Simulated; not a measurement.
# Thickness series of a ZrC/BP/Hf junction, part 3 of 7

Aim: the conductance of ZrC/BP/Hf junctions as the barrier thickens. The lower electrode is ZrC rock salt(111), the upper one Hf hcp(0001); the barrier is BP zinc blende(111) (whole bilayers). In the first transport cell, after relaxation, the nearest pair of electrode and barrier is Zr–P at 3.03 Å, at a slant, at the lower face and Hf–B at 2.56 Å, at a slant, at the upper one. All share a net of side 3.33 Å, which strains the lower electrode by +0.0 %, the upper one by +4.1 % and the barrier by +3.5 %, against typed lattice constants near PBE's. The first steps treat the bulk electrodes alone.

PBE DFT, plane waves, PAW files (the session's first sound run).

So far. Step 4 (Relaxing the interfaces): The largest force component on a free atom ends at 0.020 eV/Å. At one or more of this run's solves the program warned of density in the dipole ramp over its bound, where dipole, forces and levels can be off.

## Step 5: T(E) of the junction

This step: PBE DFT, plane waves, PAW files; ballistic transmission by layer matching between semi-infinite leads.

System of this step: ZrC/BP/Hf. The cell holds 32 atoms: 8 Zr, 7 C, 3 P, 3 B and 11 Hf. Its edges and angles: a = 3.330 Å, b = 3.330 Å, c = 67.229 Å, α = 90.0°, β = 90.0°, γ = 120.0°. Regions: left electrode, 15 atoms (8 Zr and 7 C); barrier, 6 atoms (3 P and 3 B); right electrode, 11 atoms (11 Hf). Vacuum lies along c.

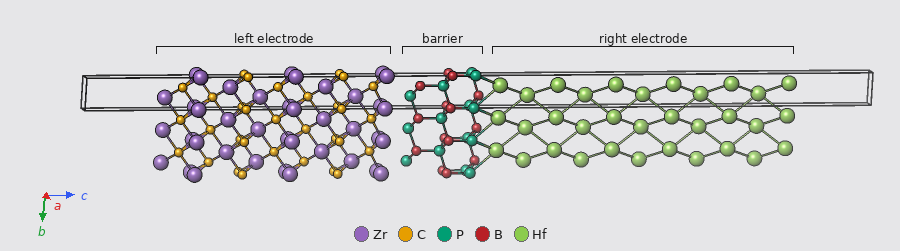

The cell of this step (zirconium purple, carbon orange, phosphorus teal, boron red, hafnium green). Bonds to atoms that aren't drawn are left out. 1×3×1 cells are drawn. Some periodic images of atoms are drawn too.

The relaxed core is set between ideal electrode layers (this cell holds 6 atomic planes between the electrodes; where that differs from the relaxed slab, whole periods were copied in or cut out without a new relaxation), which the solver continues as semi-infinite leads. A wide energy window on a coarse mesh (12×12) shows where the Fermi level lies against the barrier's bands; the projected density of states shows how far the metals' states reach in.

Input file input.yaml:

```yaml
crystal:
  lattice:
    - [3.33, 0.0, 0.0]
    - [-1.665, 2.8838645946, 0.0]
    - [0.0, 0.0, 67.2292659335]
  atoms:
    - { symbol: Zr, position: [0.33333333, 0.66666667, 0.1041213213] }
    - { symbol: C, position: [0.66666667, 0.33333333, 0.1243404582] }
    - { symbol: Zr, position: [0.0, 0.0, 0.1445595951] }
    - { symbol: C, position: [0.33333333, 0.66666667, 0.1647787321] }
    - { symbol: Zr, position: [0.66666667, 0.33333333, 0.184997869] }
    - { symbol: C, position: [0.0, 0.0, 0.2052170059] }
    - { symbol: Zr, position: [0.33333333, 0.66666667, 0.2254361428] }
    - { symbol: C, position: [0.66666667, 0.33333333, 0.2456552797] }
    - { symbol: Zr, position: [0.0, 0.0, 0.2658744166] }
    - { symbol: C, position: [0.33333333, 0.66666667, 0.2860935536] }
    - { symbol: Zr, position: [0.66666667, 0.33333333, 0.3063126905] }
    - { symbol: C, position: [0.0, 0.0, 0.3265318274] }
    - { symbol: Zr, position: [0.33333333, 0.66666667, 0.3467509643] }
    - { symbol: C, position: [0.66666667, 0.33333333, 0.3669701012] }
    - { symbol: Zr, position: [0.0, 0.0, 0.3816229887] }
    - { symbol: P, position: [0.33333333, 0.66666667, 0.4164444888] }
    - { symbol: B, position: [0.66666667, 0.33333333, 0.426580102] }
    - { symbol: P, position: [0.66666667, 0.33333333, 0.456030926] }
    - { symbol: B, position: [0.0, 0.0, 0.4651415986] }
    - { symbol: P, position: [0.0, 0.0, 0.4947468047] }
    - { symbol: B, position: [0.33333333, 0.66666667, 0.503201637] }
    - { symbol: Hf, position: [0.66666667, 0.33333333, 0.5282541706] }
    - { symbol: Hf, position: [0.33333333, 0.66666667, 0.5652146396] }
    - { symbol: Hf, position: [0.66666667, 0.33333333, 0.6019550884] }
    - { symbol: Hf, position: [0.33333333, 0.66666667, 0.6386955371] }
    - { symbol: Hf, position: [0.66666667, 0.33333333, 0.6754359859] }
    - { symbol: Hf, position: [0.33333333, 0.66666667, 0.7121764347] }
    - { symbol: Hf, position: [0.66666667, 0.33333333, 0.7489168835] }
    - { symbol: Hf, position: [0.33333333, 0.66666667, 0.7856573323] }
    - { symbol: Hf, position: [0.66666667, 0.33333333, 0.8223977811] }
    - { symbol: Hf, position: [0.33333333, 0.66666667, 0.8591382299] }
    - { symbol: Hf, position: [0.66666667, 0.33333333, 0.8958786787] }
kpoints:
  mp_grid: { grid: [12, 12, 1] }
scf:
  occupations: { method: fermi_dirac, width: 0.1 }
  max_iter: 150
hamiltonian:
  xc: pbe
output:
  transmission:
    kmesh: [12, 12]
    e_range: [-3, 3]
    de: 0.1
    leads: [[6, 8], [26, 28]]
  dos: { projected: true, e_range: [-6, 5], de: 0.05 }
  write_potential: true
  write_density: true
  volumetric_format: npy
  elf: true
```

Command:

```bash
$ dft run input.yaml --threads 4 --pin off --max-ram 10240MiB --backend cpu --events-out ev --progress --plain --runs-dir out
```

Numbers of over 12 decimals in the logs are rounded to 6 here.

Output:

```text
[...]
Crystal: 32 atoms, lattice volume = 645.621 Å³
Basis set: ecut = 420 eV, 12765 PW (Γ)
Bands: 261, of which v1, the nominal top of the filled ones, is band 217 counted from 1 (216 counted from 0)
Symmetry: 6 space group operations
[...]
k-points: 19 of 144 (time reversal used)
[...]
SCF iter   1: F=—  HF=-210908.828612 eV  |F-HF|=—  |Δ(HF+E_count)|=         —  Δρ=6.79e-3  dr2=4.38e1  ethr=1.77e-3  ⟨swp⟩=6.7  Hψ=19705  notcnv=0  defer=67
[...]
SCF iter  10: F=-210908.604097 eV  HF=-210908.604097 eV  |F-HF|=2.07e-8  |Δ(HF+E_count)|=   3.80e-8  Δρ=1.37e-6  dr2=4.29e-8  ethr=2.30e-11  ⟨swp⟩=3.2  Hψ=10426  notcnv=0
SCF 1 converged in 10 iterations: F = -210908.604097 eV  dr2 = 4.29e-8
[...]
transmission: 121 of 1159 steps passed
transmission: 235 of 1159 steps passed
[...]
transmission: 1159 of 1159 steps passed
WARN: The output density's exchange-correlation potential varies sharply where the density is thin. Do not read a vacuum level from v_tot or v_xc, or from such a field of the output density. On a cell that repeats whose density bears no net charge and no dipole along the vacuum's axis use v_es (v_loc + v_h of the components); under efield.dipole_correction with no amplitude use v_es + v_field, which holds any externa [...]
SCF converged after 10 iterations
Free energy (F): -210908.604097 eV
[...]
Internal energy: -210907.990503 eV  (E = F + TS)
E sigma→0 (E₀):  -210908.297300 eV
Entropy (-TS):   -0.613595 eV (-19.175 meV/atom)
Fermi energy:    12.692531 eV
[...]
--- Band table (eV; the first three rows and the last of 19) ---
  k-point 0: bands = [... 213 lower, 13.3754, 13.3754, 13.3842, 13.3842, 13.4136, 13.4136, 13.5022, 13.5022, ... 40 higher]
  k-point 1: bands = [... 213 lower, 13.2033, 13.2520, 13.2743, 13.3605, 13.4185, 13.4189, 13.4462, 13.4829, ... 40 higher]
  k-point 2: bands = [... 213 lower, 12.6660, 12.6688, 12.6801, 12.9650, 12.9959, 13.0156, 13.4021, 13.4363, ... 40 higher]
  k-point 18: bands = [... 213 lower, 11.5781, 11.7516, 12.4599, 12.5002, 12.5516, 12.6710, 12.6888, 12.7004, ... 40 higher]
--- Transmission ---
  basis      : 85 plane waves across, 61 finite elements along
  points     : 19, standing for a mesh of 12 x 12
  energies   : 61 from -3.000000 to 3.000000 eV about the Fermi level, 0.100000 eV apart; the leads are filled to 0.000000 eV, and channels, transmission and decay are at 0.000000 eV
  crystal 0  : Zr1C1, at the sites [6, 8], period 2.7186 Å, over 19.03 Å; its Hamiltonian steps by up to 8.0 meV
    offset         : up to 0.0000 Å between an atom of the period and one for which it stands
    channels       : 3.333333e-1 a spin
    conductance    : none, the energies end too early or step too widely for 300 K: set another output.transmission.e_range or a lower de, or, where they end at an eighth of basis.ecutwfc, a higher one
    slowest decay  : 0.0516 /Å at (0.1667, 0.0000)
  crystal 1  : Hf2, at the sites [26, 28], period 4.9401 Å, over 24.70 Å; its Hamiltonian steps by up to 3.2 meV
[...]
channels       : 7.777778e-1 a spin
[...]
slowest decay  : 0.1219 /Å at (0.2500, 0.1667)
  junction   : crystal 0 to crystal 1, 17.72 to 44.87 Å
    transmission   : 4.145253e-4 a spin
[...]
```

It took 5.4 min on 4 threads of Arm Neoverse V1, shared host; peak memory 5.6 GiB.

Numbers from this step:

* free energy: -210908.6041 eV
* Fermi energy: 12.69 eV
* level to which the leads are filled: 0 eV from the Fermi level
* transmission at the Fermi level (a spin, zone mean): 4.15e-4
* channels of the lower lead: 0.3333
* channels of the upper lead: 0.7778
* potential step in the lower lead: 8 meV
* potential step in the upper lead: 3.2 meV

One spin. Table of transmission, zone mean by energy, zero at the Fermi level:

```csv
energy (eV),"transmission, zone mean"
-3.000,0.0842
-2.600,0.197
-2.500,0.134
-2.300,0.187
-2.000,0.0478
-1.500,0.00474
-1.000,0.00598
-0.500,6.9e-4
0.000,4.1e-4
0.500,0.0651
1.000,0.113
1.500,0.123
2.000,0.202
2.400,0.336
2.500,0.232
3.000,0.316
```

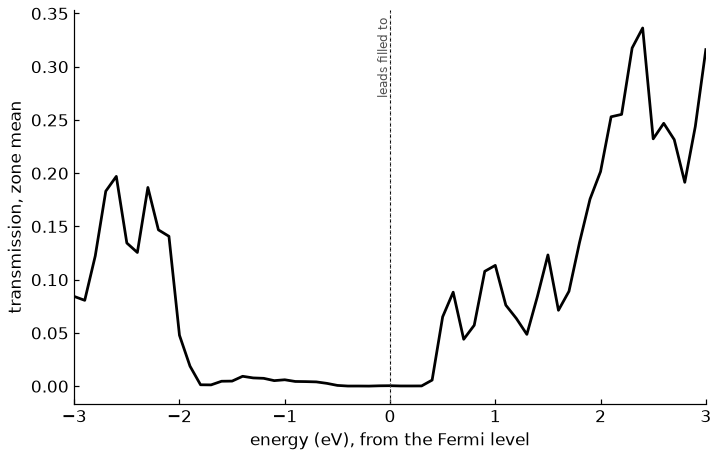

Transmission, zone mean, plotted against energy.

One spin. Open channels, zone mean against energy, zero at the Fermi level:

```csv
energy (eV),lower lead,upper lead
-3.000,0.903,0.896
-2.500,1.42,0.833
-2.000,1.94,0.361
-1.500,1.42,0.799
-1.000,1.08,1.58
-0.500,0.667,0.667
0.000,0.333,0.778
0.500,0.542,1.24
1.000,0.771,1.47
1.500,0.958,1.02
2.000,1.29,1.15
2.500,1.46,0.924
3.000,1.81,1.09
```

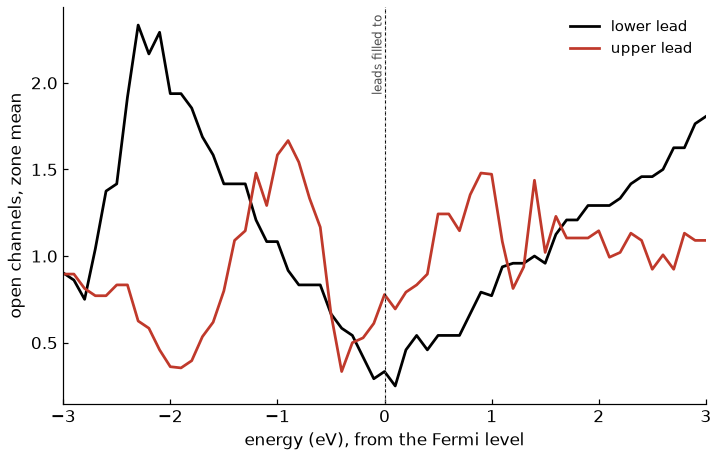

Open channels, zone mean, plotted against energy.

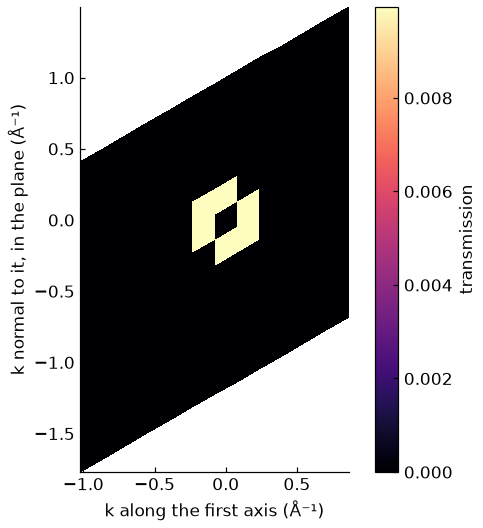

Transmission over k1 and k2. At 0.0000 eV from the Fermi level.

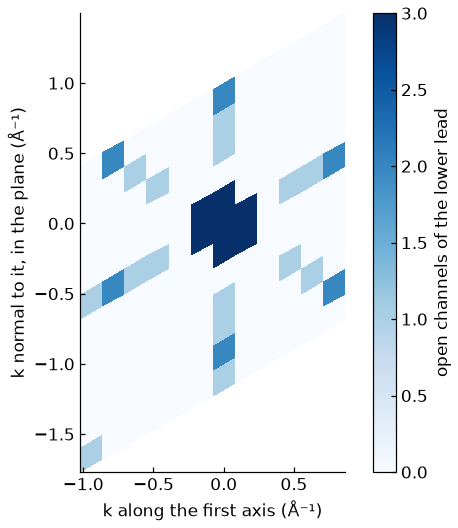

Open channels of the lower lead over k1 and k2. At 0.0000 eV from the Fermi level.

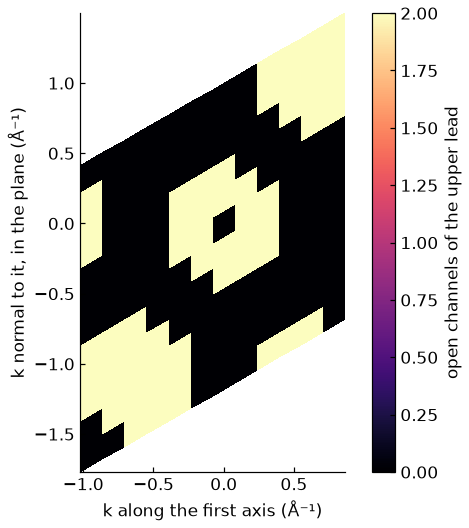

Open channels of the upper lead over k1 and k2. At 0.0000 eV from the Fermi level.

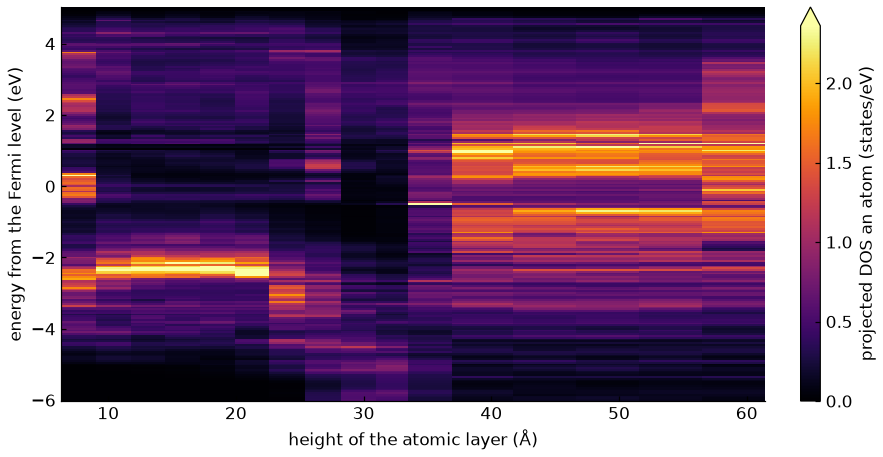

Projected DOS an atom over height of the atomic layer and energy from the Fermi level. Layers: Zr C Zr C Zr C Zr C Zr C Zr C Zr C Zr P B P B P B Hf Hf Hf Hf Hf Hf Hf Hf Hf Hf Hf; projections on atoms miss part of the total, and the computed bands can run out at the top of the range; a column is the mean of 2 neighbouring layers, the last of those left over.

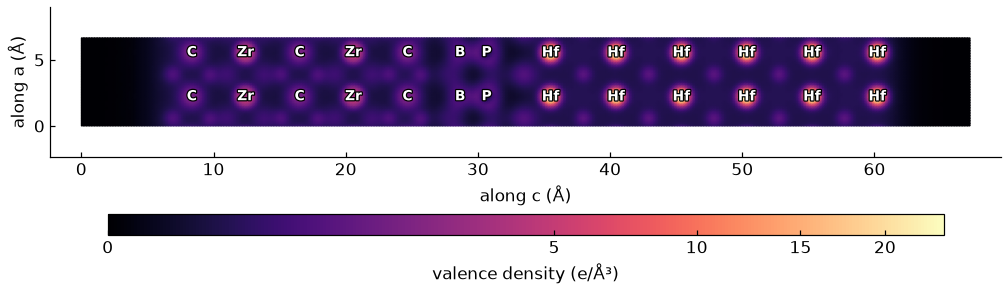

Valence density in the ca plane at fractional y = 0.333, with atoms of C and Zr and B and P and Hf within 0.2 Å of it. It is the smooth field of the valence electrons, not physical close to the nuclei. The colour scale is stretched toward low values.

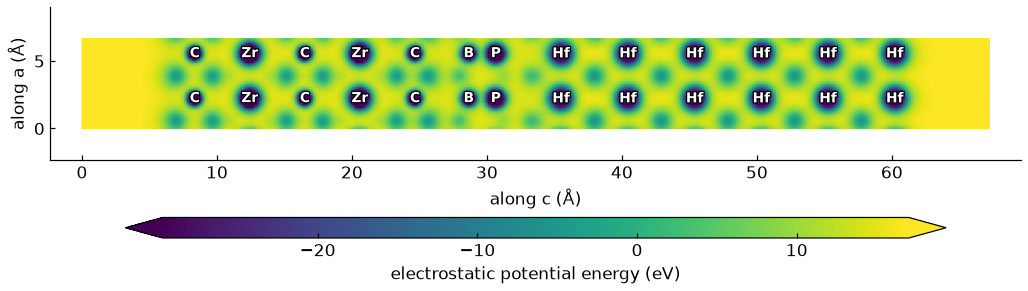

Electrostatic potential energy in the ca plane at fractional y = 0.333, with atoms of C and Zr and B and P and Hf within 0.2 Å of it. With pseudopotentials it is smooth inside the atoms' cores, unlike the true potential.

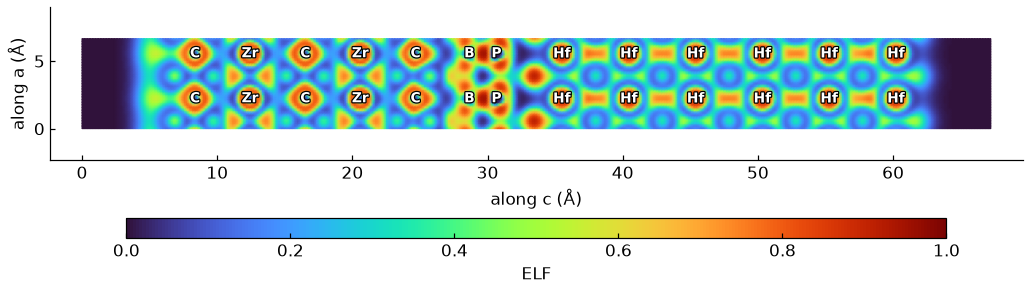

ELF in the ca plane at fractional y = 0.333, with atoms of C and Zr and B and P and Hf within 0.2 Å of it. It is the smooth field of the valence electrons, not physical close to the nuclei.

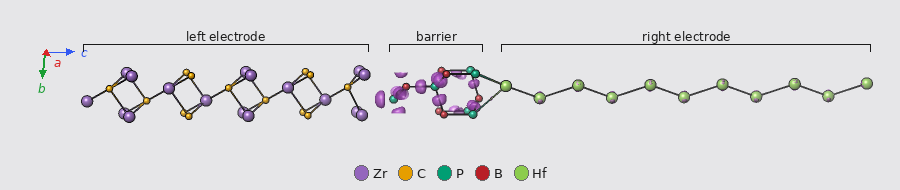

Surface of ELF = 0.85. Bonds to atoms that aren't drawn are left out.

At the Fermi level the transmission is 4.1e-4, as a zone mean for one spin on this coarse mesh. At the Fermi level the layers of this cell's barrier hold from 0.041 to 0.20 states an eV and atom. In the worse lead the potential repeats within 8 meV, which the program lets pass.

(Part 3 of 7 ends here.)

[Logs are printed without paths, hosts, clocks, repeated set-up lines and the standing remarks that a program may print on its own settings, such as how far it seeks lower states.]

[Hosts, paths, dates, database ids (printed as entryN), source tags and the programs' standing remarks are cut or masked in the printed files.]
